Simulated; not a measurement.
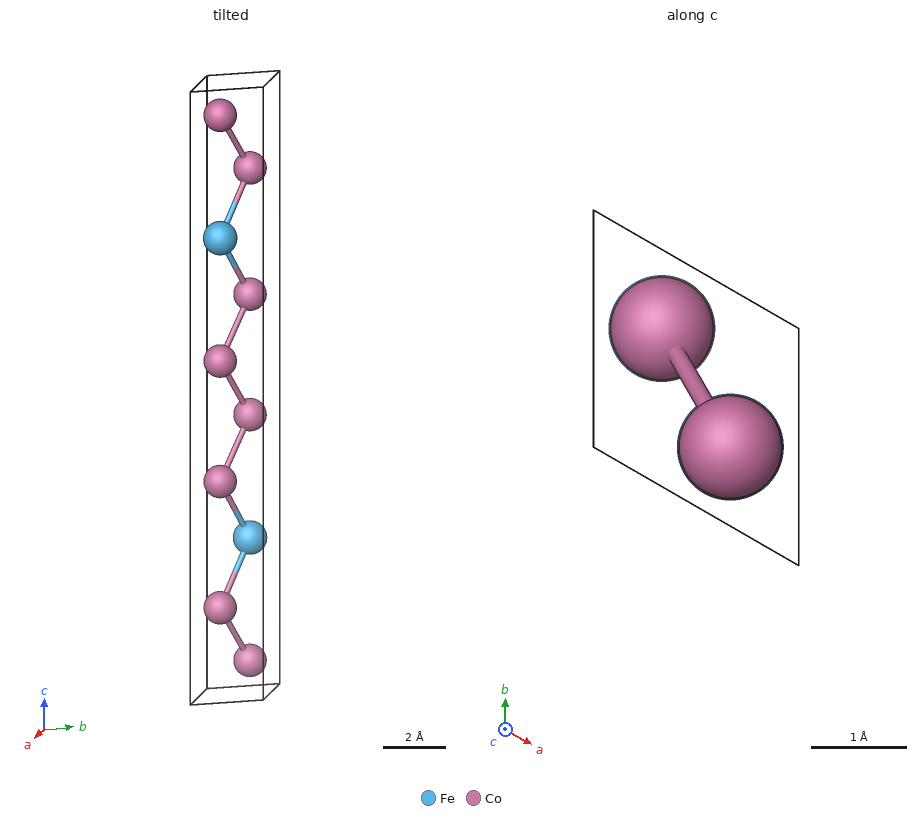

Structure drawing (ball-and-stick), viewed slightly off an axis and along the c axis. One conventional unit cell is outlined, and atoms on its boundary appear in each equivalent place. Cell: a = 2.50 Å, b = 2.50 Å, c = 20.52 Å, α = 90.00°, β = 90.00°, γ = 120.00°.

Its origin is a structure type filled with these elements by a generator (whether the compound takes this form wasn't checked). Earlier steps of the study may have refined or changed the cell and positions. It was run through an electronic-structure code as a DFT input.

> What structure is drawn here?

The structure is one of FeCo4. Symmetry: P6_3/mmc (No. 194), primitive hexagonal lattice. The cell holds 10 atoms (2 Fe, 8 Co), Z = 2. The coordination shell of Fe holds six Fe and six Co in an anticuboctahedral arrangement (about 2.5 Å to Fe, 2.6 Å to Co). Co takes two kinds of site: 4f with twelve Co in an anticuboctahedral arrangement at about 2.5 Å; 4f with nine Co and three Fe in an anticuboctahedral arrangement (about 2.5 Å to Co, 2.6 Å to Fe). The bonds build a three-dimensional framework.

Setup: DFT PBE, scalar-relativistic, plane waves, PAW; E_cut = 420 eV, Brillouin-zone sampling on an 18×18×2 mesh, Gaussian smearing of 0.1 eV, collinear spins.

> Which atoms carry magnetic moments in this run, and how do they order?

The state reached is ferromagnetic. Sizes: Fe 2.5 μB and Co 1.7 μB; net moment 17.8 μB in the run's cell of 10 atoms.

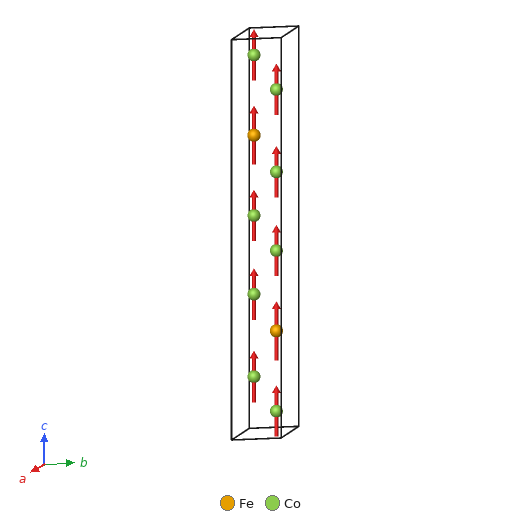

Site moments above 0.25 μB as arrows, small induced ones on non-metal atoms left out (red along the largest or up, blue against, purple across). The run's cell of 10 atoms is drawn.

> What is the band gap, if any?

No gap: in this calculation bands cross the Fermi level.

> What charge does Bader's analysis assign to each element?

Fe +0.09 e; Co -0.04 to 0.00 e.

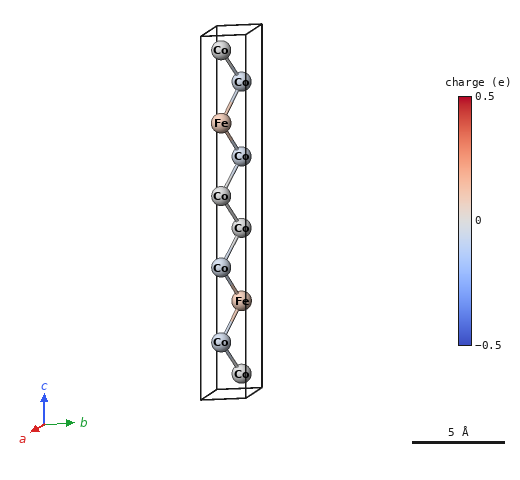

The atoms coloured by those charges. The run's cell of 10 atoms is drawn.

> Do the forces and the stress vanish for this geometry?

Yes. All forces vanish to within 0.01 eV/Å. The pressure is 0.0 GPa, close to zero.

Run time: the run behind this (10 atoms in its input, 2 SCF iterations) took 5.1 min (wall time) on one thread of Intel Xeon at 2.7 GHz, with a peak memory of 1.5 GiB. Launch command: `dft run input.yaml --threads 1 --pin off --max-ram 2560MiB --backend cpu --events-out ev --progress --plain --runs-dir out`. The host was shared with other jobs. The program was a development build.
